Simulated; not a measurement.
**TiSi: band-structure calculation**

- system: TiSi (Pm-3m, 2 atoms in the cell)
- method: DFT, PBE, PAW with the program's default frozen-core files, scalar-relativistic, no spin polarisation

It belongs to a series of runs on one base structure; here: volume scaled by 1, PAW files. Figures and captions count atoms from 1; the log counts them from 0 in places.

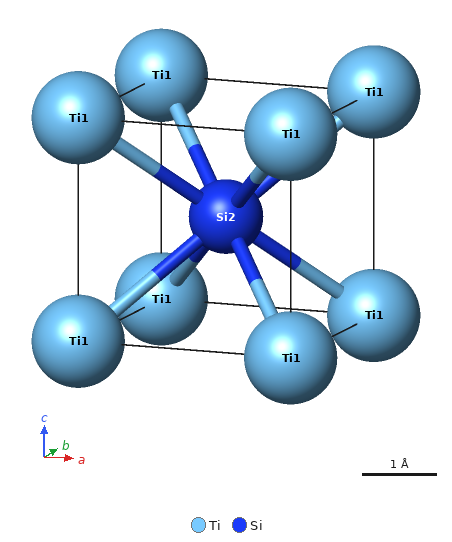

Fig. 1: The input geometry (ball-and-stick view of the cell of the calculation, seen slightly off an axis; atoms are numbered from 1 in the order of the input). An atom can appear more than once, as a periodic image. Near neighbours in the periodic cell (some may lie outside the picture): Ti has 8 Si at 2.70 Å; Si has 8 Ti at 2.70 Å.

Summary

| quantity | value |
| --- | --- |
| outcome | converged |
| space group (tolerance 0.01 Å) | Pm-3m (221) |
| electrons treated | 16 |
| free energy | −3136.0335 eV |
| Fermi energy | 12.849 eV |
| pressure | 0.01 GPa |
| electronic character | metal |
| largest force (length of the vector) | under 0.001 eV/Å |
| hardware | 1 thread of Arm Neoverse V2, 112 GiB of memory available, shared host |
| wall time | 3.5 s |
| peak memory | 0.33 GiB |

The input
```yaml
crystal:
  lattice:
    - [3.1142322489, 0.0, 0.0]
    - [0.0, 3.1142322489, 0.0]
    - [0.0, 0.0, 3.1142322489]
  atoms:
    - { symbol: Ti, position: [0.0, 0.0, 0.0] }
    - { symbol: Si, position: [0.5, 0.5, 0.5] }
kpoints:
  mp_grid: { grid: [14, 14, 14] }
  band_path:
    path:
      - [0.0, 0.0, 0.0]
      - [0.0, 0.5, 0.0]
      - [0.5, 0.5, 0.0]
      - [0.0, 0.0, 0.0]
      - [0.5, 0.5, 0.5]
      - [0.0, 0.5, 0.0]
      - [0.5, 0.5, 0.5]
      - [0.5, 0.5, 0.0]
    npoints: 8
scf:
  occupations: { method: fermi_dirac, width: 0.05 }
hamiltonian:
  xc: pbe
  pseudopotentials: { kind: paw }
output:
  forces: true
  stress: true
  eigenvalues: true
  populations: true
  dos: { projected: true, de: 0.2, e_range: [-14, 8] }
  write_density: true
  write_potential: true
  elf: true
  volumetric_format: npy
```

Launched with:
```bash
dft run input.yaml --threads 1 --pin off --max-ram 2048MiB --backend cpu --events-out ev --progress --plain --runs-dir out
```

What the program printed
```
Engine: dft, aarch64-unknown-linux-gnu
Pseudopotentials: kind: paw
Pseudopotential: Ti, paw, valence charge 12, recommended cutoff 420 eV (normal), Ti.paw
Pseudopotential: Si, paw, valence charge 4, recommended cutoff 420 eV (normal), Si.paw
Functional definition: PBE
  parameter kappa = 0.804
  parameter beta = 0.06672455060314922
  exchange = pbe_x(kappa = kappa, mu = beta*pi^2/3)
  correlation = pbe_c(beta = beta)
Crystal: 2 atoms, lattice volume = 30.203 Å³
Basis set: ecut = 420 eV, 619 PW (Γ), exchange–correlation on 48×48×48 points (8 copies of the dense FFT grid, shifted against one another)
Bands: 12, of which v1, the nominal top of the filled ones, is band 8 counted from 1 (7 counted from 0)
Symmetry: 48 space group operations
Space group: Pm-3m (ITA 221), of the structure as read, at distance tolerance 3.1e-5 Å
k-points: 120 of 2744
Non-local potential: Ti, projectors of the file, l = 0: 3, l = 1: 2, l = 2: 3, l = 3: 1
Non-local potential: Si, projectors of the file, l = 0: 2, l = 1: 2, l = 2: 2
PAW form: soft (Blöchl's): semilocal exchange-correlation on the pseudo side does not see the compensation charge
PAW one-centre angular grid: Ti, 590 points (default); XC on 64 Gauss nodes
PAW one-centre angular grid: Si, 110 points (default); XC on 64 Gauss nodes
Initial density: superposition of atomic densities (neutral atoms: chi_scale 0, normalization atom), corrected by the library's trained network
Initial wavefunctions: pseudopotential atomic-orbital guess
Functional: x = pbe(κ = 0.804, μ = 0.2195149727645171), c = pbe(β = 0.06672455060314922)
SCF iter   1: F=—  HF=-3136.035112 eV  |F-HF|=—  |Δ(HF+E_count)|=         —  Δρ=4.96e-3  dr2=1.03e-2  ethr=1.77e-3  ⟨swp⟩=5.0  Hψ=7669  notcnv=0
preconditioner: auto → none  [metal: Δε(μ)=0.007 eV  Ē_g=5.842 eV  σ=0.050 eV  W_gap=0.03  n_scr=6 (ndim 8)  ℏωp=19.1 eV  f_vac=0.000  D(μ)=3.00/eV (n_scr^D=32)  sad-step TF]
SCF iter   2: F=—  HF=-3136.034191 eV  |F-HF|=—  |Δ(HF+E_count)|=   9.22e-4  Δρ=3.16e-3  dr2=4.60e-3  ethr=6.43e-5  ⟨swp⟩=1.0  Hψ=2400  notcnv=0
SCF iter   3: F=—  HF=-3136.033494 eV  |F-HF|=—  |Δ(HF+E_count)|=   6.97e-4  Δρ=2.83e-4  dr2=1.03e-5  ethr=2.88e-5  ⟨swp⟩=2.0  Hψ=1742  notcnv=0
SCF iter   4: F=—  HF=-3136.033513 eV  |F-HF|=—  |Δ(HF+E_count)|=   1.90e-5  Δρ=8.84e-5  dr2=1.21e-6  ethr=6.43e-8  ⟨swp⟩=2.0  Hψ=2407  notcnv=0
iter 5 did not close the SCF: its close was put off for the readings that it lacked (scf_convergence_deferred on its scf_iter line)
SCF iter   5: F=-3136.033513 eV  HF=-3136.033513 eV  |F-HF|=2.71e-8  |Δ(HF+E_count)|=   5.89e-8  Δρ=2.62e-5  dr2=8.79e-8  ethr=7.56e-9  ⟨swp⟩=2.5  Hψ=2028  notcnv=0
SCF iter   6: F=-3136.033513 eV  HF=-3136.033513 eV  |F-HF|=1.93e-9  |Δ(HF+E_count)|=   1.41e-8  Δρ=4.84e-6  dr2=3.51e-9  ethr=5.49e-10  ⟨swp⟩=5.1  Hψ=7727  notcnv=0
SCF 1 converged in 6 iterations: F = -3136.033513 eV  dr2 = 3.51e-9
  greatest PAW one-centre occupation: 0.999 electrons in one spin orbital (limit 2), on the Ti atom at site 0 (counted from 0), in its partial waves of l = 0
NSCF: frozen V_eff on 57 k-points
SCF converged after 6 iterations
Free energy (F): -3136.033513 eV
Harris-Foulkes:  -3136.033513 eV  (|F-HF|=1.93e-9)
Internal energy: -3136.008056 eV  (E = F + TS)
E sigma→0 (E₀):  -3136.020785 eV
Entropy (-TS):   -0.025457 eV (-12.729 meV/atom)
Fermi energy:    12.848603 eV
--- Per-component energies (eV) ---
  E_band       = -135.618940
  E_kinetic    = 315.333718
  E_local      = -946.140694  (includes V_loc(G=0)·N_el)
  E_nonlocal   = 34.351530
  E_hartree    = 402.688096
  E_xc         = -154.134420
  E_vxc        = -170.694928  (∫ρ·V_xc dr)
  E_paw        = -1560.590148  (= ΣΔE_a)
  E_vpaw       = -173.847059  (= ΣTr[D̂ρ^β])
  E_aug_tail   = 0.000122  (compensation charges beyond the density's cutoff)
  E_ewald      = -1227.516260
  E_smearing   = -0.025457  (= −TS)
  E_closure    = -0.000000  (closes the sum)
  Σ components = -3136.033513   (vs F -3136.033513, Δ=0.00e0)
--- Forces (eV/Å), atoms counted from 1 ---
  atom   1  Ti    -0.00000000     0.00000000     0.00000000
  atom   2  Si     0.00000000     0.00000000     0.00000000
  max |Σ_I F_I| component: 3.12e-31 eV/Å
--- Stress (GPa, compression-positive) ---
        0.005493       0.000000       0.000000
        0.000000       0.005493       0.000000
        0.000000       0.000000       0.005493
  P = ⅓ Tr σ = 0.0055 GPa (0.055 kbar)
--- Band table (eV; the first three rows and the last of 120) ---
  k-point 0: bands = ["-43.8191", "-20.0191", "-20.0191", "-20.0191", "1.5761", "11.3090", "11.3090", "14.8614", "14.8614", "14.8614", "15.3140", "15.3140"]
  k-point 1: bands = ["-43.8181", "-20.0300", "-20.0181", "-20.0181", "1.6566", "11.1900", "11.3511", "14.4236", "14.4236", "14.8738", "15.1254", "15.8062"]
  k-point 2: bands = ["-43.8154", "-20.0606", "-20.0153", "-20.0153", "1.8952", "10.7690", "11.4729", "13.8809", "13.8809", "14.8452", "14.9089", "16.5158"]
  k-point 119: bands = ["-43.7620", "-20.1736", "-20.1736", "-20.1736", "8.6142", "8.6142", "8.6142", "9.2853", "15.7723", "15.7723", "15.7723", "15.9901"]
--- Löwdin populations: 2 sites ---
  site symbol       q [e]
     0     Ti     11.5825
     1     Si      4.2958
  spilling = 0.007612 (of n_electrons = 16.000000)
```

File dos.tsv
```
# E-E_F[eV]	g_bin_mean(E)[states/eV]	N(E)
# format = dft-dos/2
# fermi_ev = 12.848603
# fermi_mp_grid = 14 14 14
# fermi_mp_shift = 0 0 0
# tetrahedron_fermi_ev = 12.834933
# g_bin_mean(E): the states in a bin one row spacing wide, centred on E, divided by that spacing. States that the method places at a single energy (under output.dos.method: tetrahedron, those of a tetrahedron whose four corners have one energy) are counted whole in the row whose bin holds that energy (on the edge of two bins, in the lower row). The sum of g_bin_mean over a run of rows, times the row spacing, is the number of states from half a spacing under the first of them to half a spacing over the last (a plain sum, not the trapezoid rule).
-14.000000	0.000000e0	8.000000e0
-13.800000	0.000000e0	8.000000e0
-13.600000	0.000000e0	8.000000e0
-13.400000	0.000000e0	8.000000e0
-13.200000	0.000000e0	8.000000e0
-13.000000	0.000000e0	8.000000e0
-12.800000	0.000000e0	8.000000e0
-12.600000	0.000000e0	8.000000e0
-12.400000	0.000000e0	8.000000e0
-12.200000	0.000000e0	8.000000e0
-12.000000	0.000000e0	8.000000e0
-11.800000	0.000000e0	8.000000e0
-11.600000	0.000000e0	8.000000e0
-11.400000	0.000000e0	8.000000e0
-11.200000	3.374659e-2	8.000715e0
-11.000000	9.832866e-2	8.015055e0
-10.800000	1.381203e-1	8.039457e0
-10.600000	1.736362e-1	8.070414e0
-10.400000	2.038391e-1	8.108485e0
-10.200000	2.326471e-1	8.151959e0
-10.000000	2.659393e-1	8.201943e0
-9.800000	2.947867e-1	8.257940e0
-9.600000	3.280921e-1	8.320155e0
-9.400000	3.652363e-1	8.389294e0
-9.200000	4.092086e-1	8.466652e0
-9.000000	4.571665e-1	8.553110e0
-8.800000	5.243185e-1	8.650219e0
-8.600000	6.656362e-1	8.767385e0
-8.400000	7.823143e-1	8.916405e0
-8.200000	7.590815e-1	9.071509e0
-8.000000	7.419596e-1	9.221381e0
-7.800000	7.150628e-1	9.366530e0
-7.600000	6.954792e-1	9.507942e0
-7.400000	5.828385e-1	9.643136e0
-7.200000	3.823867e-1	9.735284e0
-7.000000	2.862522e-1	9.800405e0
-6.800000	2.155504e-1	9.850277e0
-6.600000	1.694911e-1	9.888250e0
-6.400000	1.297503e-1	9.918190e0
-6.200000	1.040120e-1	9.940716e0
-6.000000	1.446414e-1	9.964054e0
-5.800000	2.097976e-1	9.999134e0
-5.600000	2.539932e-1	1.004640e1
-5.400000	2.945078e-1	1.010085e1
-5.200000	3.421972e-1	1.016462e1
-5.000000	3.966060e-1	1.023800e1
-4.800000	4.654369e-1	1.032415e1
-4.600000	5.414141e-1	1.042433e1
-4.400000	6.548887e-1	1.054274e1
-4.200000	9.980696e-1	1.069082e1
-4.000000	1.879074e0	1.098952e1
-3.800000	1.682251e0	1.136538e1
-3.600000	1.168383e0	1.164449e1
-3.400000	1.149479e0	1.186331e1
-3.200000	1.123719e0	1.209990e1
-3.000000	1.044772e0	1.232097e1
-2.800000	1.007552e0	1.252099e1
-2.600000	9.576014e-1	1.271778e1
-2.400000	8.969738e-1	1.290512e1
-2.200000	8.894068e-1	1.308908e1
-2.000000	8.210188e-1	1.325668e1
-1.800000	8.012919e-1	1.341105e1
-1.600000	9.046102e-1	1.358331e1
-1.400000	7.026155e-1	1.375187e1
-1.200000	6.038806e-1	1.387841e1
-1.000000	6.195978e-1	1.399695e1
-0.800000	7.864894e-1	1.413468e1
-0.600000	1.052415e0	1.431750e1
-0.400000	2.416981e0	1.458549e1
-0.200000	4.015856e0	1.529979e1
0.000000	2.779063e0	1.603461e1
0.200000	2.649902e0	1.653158e1
0.400000	2.513491e0	1.706233e1
0.600000	1.871301e0	1.751891e1
0.800000	1.747568e0	1.782058e1
1.000000	3.451265e0	1.838560e1
1.200000	1.918962e0	1.893674e1
1.400000	1.404300e0	1.924816e1
1.600000	1.552529e0	1.952479e1
1.800000	1.553216e0	1.985888e1
2.000000	1.108790e0	2.013330e1
2.200000	6.929750e-1	2.030498e1
2.400000	6.960981e-1	2.042984e1
2.600000	9.821218e-1	2.059198e1
2.800000	1.596687e0	2.083715e1
3.000000	3.420056e0	2.128909e1
3.200000	2.546216e0	2.203665e1
3.400000	1.716586e0	2.239915e1
3.600000	1.474523e0	2.270045e1
3.800000	1.759753e0	2.302885e1
4.000000	1.046000e0	2.332214e1
4.200000	6.683908e-1	2.348607e1
4.400000	4.892282e-1	2.359745e1
4.600000	3.954592e-1	2.368567e1
4.800000	3.149930e-1	2.375629e1
5.000000	2.584533e-1	2.381294e1
5.200000	2.163265e-1	2.386028e1
5.400000	1.830482e-1	2.389997e1
5.600000	1.576873e-1	2.393396e1
5.800000	1.300796e-1	2.396278e1
6.000000	1.206708e-1	2.399311e1
6.200000	3.861953e-3	2.400000e1
6.400000	0.000000e0	2.400000e1
6.600000	0.000000e0	2.400000e1
6.800000	0.000000e0	2.400000e1
7.000000	0.000000e0	2.400000e1
7.200000	0.000000e0	2.400000e1
7.400000	0.000000e0	2.400000e1
7.600000	0.000000e0	2.400000e1
7.800000	0.000000e0	2.400000e1
8.000000	0.000000e0	2.400000e1
```

File populations.tsv
```
# site	symbol	l	j	q
# orbitals = lowdin
# n_electrons = 16.000000
# spilling = 0.007612
0	Ti	0_3S	-	1.903660
0	Ti	0_4S	-	0.586110
0	Ti	1_3P	-	5.986688
0	Ti	2_3D	-	3.105995
1	Si	0_3S	-	1.371742
1	Si	1_3P	-	2.924014
```

File rho_z.tsv
```
# z_ang	rho[e/angstrom^3]
# format = dft-planar-average/11
# lattice	3.114232249	0.000000000	0.000000000
# lattice	0.000000000	3.114232249	0.000000000
# lattice	0.000000000	0.000000000	3.114232249
# sites	2
# site	22	0.000000000	0.000000000	0.000000000
# site	14	1.557116124	1.557116124	1.557116124
0.000000	1.214023e0
0.129760	1.158622e0
0.259519	1.003298e0
0.389279	7.860403e-1
0.519039	5.692509e-1
0.648798	4.090194e-1
0.778558	3.229440e-1
0.908318	2.897676e-1
1.038077	2.780883e-1
1.167837	2.716696e-1
1.297597	2.668216e-1
1.427356	2.633523e-1
1.557116	2.621132e-1
1.686876	2.633523e-1
1.816635	2.668216e-1
1.946395	2.716696e-1
2.076155	2.780883e-1
2.205915	2.897676e-1
2.335674	3.229440e-1
2.465434	4.090194e-1
2.595194	5.692509e-1
2.724953	7.860403e-1
2.854713	1.003298e0
2.984473	1.158622e0
```

File v_z.tsv
```
# z_ang	v_es[eV]	v_tot[eV]
# format = dft-planar-average/11
# xc	pbe
# density_cutoff_ev	1680
# datasets	Ti=:simpson_from_first_knot:soft	Si=:simpson_from_first_knot:soft
# lattice	3.114232249	0.000000000	0.000000000
# lattice	0.000000000	3.114232249	0.000000000
# lattice	0.000000000	0.000000000	3.114232249
# sites	2
# site	22	0.000000000	0.000000000	0.000000000
# site	14	1.557116124	1.557116124	1.557116124
0.000000	3.357606e0	-8.907356e0
0.129760	3.503369e0	-8.703239e0
0.259519	3.932387e0	-8.099891e0
0.389279	4.632861e0	-7.135457e0
0.519039	5.522165e0	-5.912653e0
0.648798	6.435423e0	-4.643881e0
0.778558	6.994190e0	-3.780248e0
0.908318	6.761039e0	-3.846007e0
1.038077	5.734706e0	-4.993963e0
1.167837	4.371821e0	-6.705169e0
1.297597	3.141197e0	-8.246221e0
1.427356	2.294702e0	-9.271441e0
1.557116	1.996622e0	-9.631993e0
1.686876	2.294702e0	-9.271441e0
1.816635	3.141197e0	-8.246221e0
1.946395	4.371821e0	-6.705169e0
2.076155	5.734706e0	-4.993963e0
2.205915	6.761039e0	-3.846007e0
2.335674	6.994190e0	-3.780248e0
2.465434	6.435423e0	-4.643881e0
2.595194	5.522165e0	-5.912653e0
2.724953	4.632861e0	-7.135457e0
2.854713	3.932387e0	-8.099891e0
2.984473	3.503369e0	-8.703239e0
```

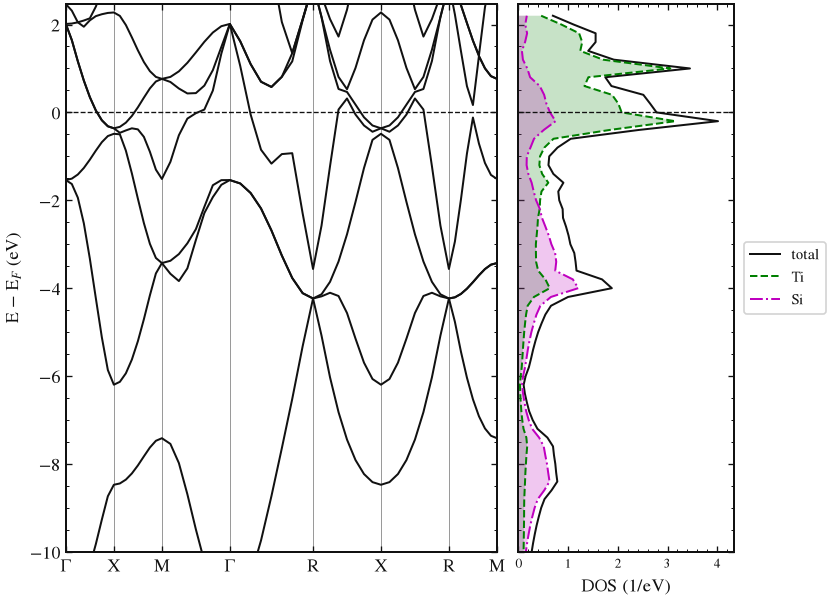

Fig. 2: Band structure along Γ–X–M–Γ–R–X–R–M and density of states (projected on Löwdin-orthogonalised atomic shells), with energies from the Fermi level. Bands cross the Fermi level: a metal at this level of theory.

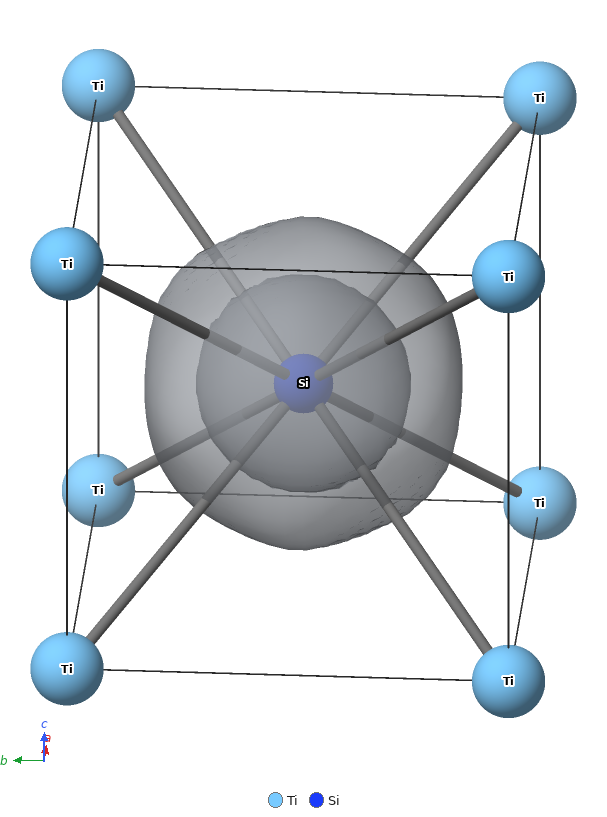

Fig. 3: Isosurface of the ELF at 0.65 (grey), seen at an oblique angle. Core shells and regions of very low density are left out. Sticks mark near contacts. The outline is the cell set on symmetry axes. Values along some short contacts: Ti–Si (2.70 Å): the ELF is about 0.35 at the midpoint. The plotted fields are those of the smooth pseudo-waves, so they aren't physical inside the PAW spheres.

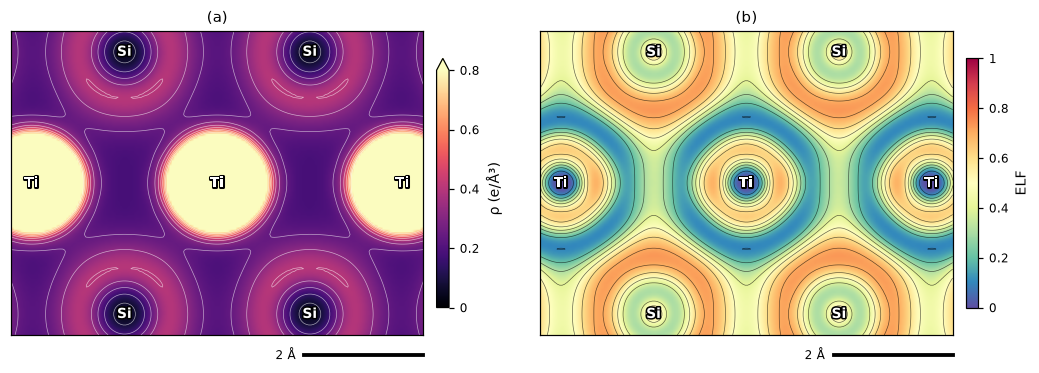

Fig. 4: (a) valence charge density (pseudo); (b) electron localisation function on the (11̄0) plane of the conventional cell. The section cuts through Ti and Si sites. Ti–Si (2.70 Å): ρ at the midpoint is about 0.26 e/Å³; the ELF is about 0.35 at the midpoint. Away from the nuclei the density in this plane falls to 0.18 e/Å³ at its lowest. The strong features right at Ti lie inside the PAW spheres (semicore, d or f shells) and say nothing about bonding.
